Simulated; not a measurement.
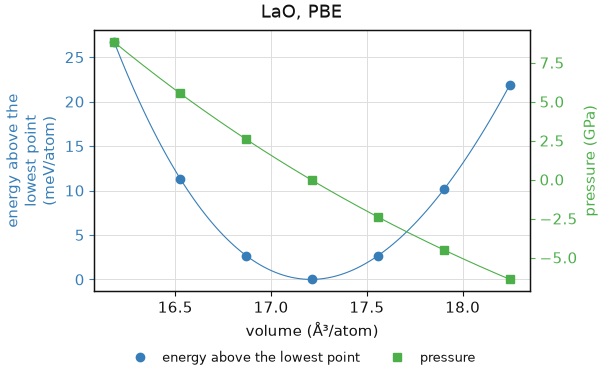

The figure shows the energy above the lowest point and pressure against volume for LaO, space group Fm-3m (No. 225) (one of a set of cubic test structures, which need not be the stable phase).

Calculation (development build): equation of state of a cubic crystal from periodic Kohn-Sham density functional theory without spin, third-order Birch-Murnaghan fit to the free energies; pressure corrected for the finite basis. Level: PBE.

- structure type: rock salt
- atoms in cell: 2
- space group number: 225
- lattice centring: face-centred primitive
- k mesh: 12×12×12
- occupation method: Fermi–Dirac
- occupation width: 0.06123 eV
- wave cutoff: 420 eV
- datasets: soft-1 PAW
- density tolerance: 1e−07 eV
- bands: 13
- density cutoff ratio: 4
- search for lower states: default

What equilibrium volume and bulk modulus follow from the curve?

Answer. A third-order Birch–Murnaghan fit gives V0 = 17.21 Å³/atom, B0 = 125 GPa and B′ = 4.5.

What does the pressure do across the range?

Answer. It falls from 8.8 GPa at volume 16.18 Å³/atom to −6.4 GPa at 18.25 Å³/atom, and changes sign near 17.21 Å³/atom.

Note: modest k-mesh, values are not fully converged in k.
